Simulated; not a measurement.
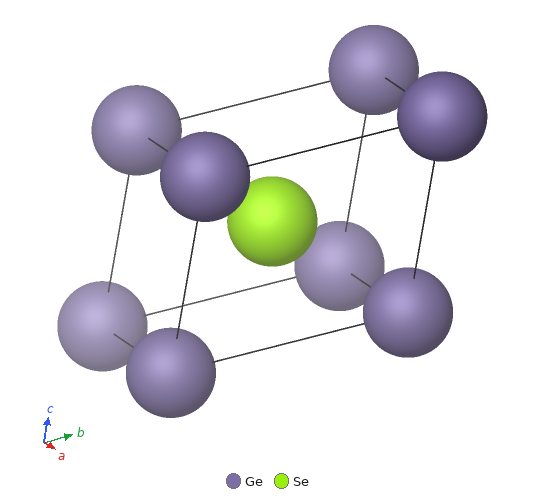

View slightly off an axis, drawn as a spheres-only model. The wireframe shows the simulation cell.

```
CELL_PARAMETERS angstrom
0.00000 2.86639 2.86639
2.86639 0.00000 2.86639
2.86639 2.86639 0.00000
ATOMIC_POSITIONS crystal
Ge 0.00000 0.00000 0.00000
Se 0.50000 0.50000 0.50000
```

Electronic-structure method: DFT, PAW plane waves, r2SCAN. Parameters: a kinetic-energy cutoff of 500 eV, an 8×8×8 mesh of k-points, Methfessel-Paxton smearing of 0.011 eV, no spin polarisation.

Question: How are the electrons shared out in a Bader analysis?

Answer: Ge +0.73 e; Se -0.73 e.

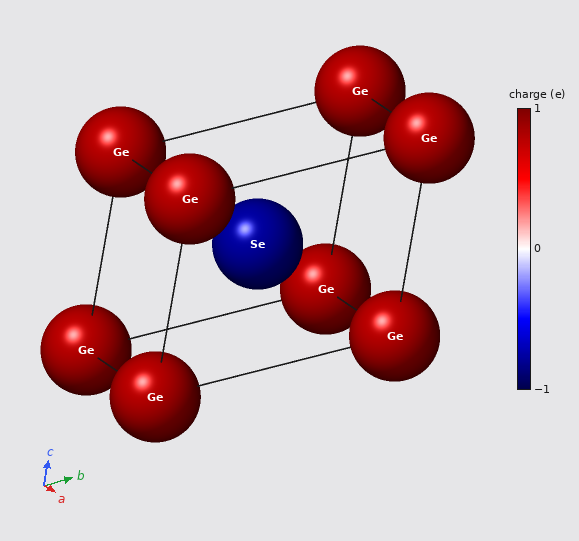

The atoms coloured by those charges.

This is a generated cell, made by putting these elements into a known structure type (the compound may or may not exist in this form), not relaxed. It was run through an electronic-structure code as a DFT input.

Run time: the run behind this (2 atoms in its input) needed 28 s (wall time) on one thread (processor not recorded). The program was a development build.
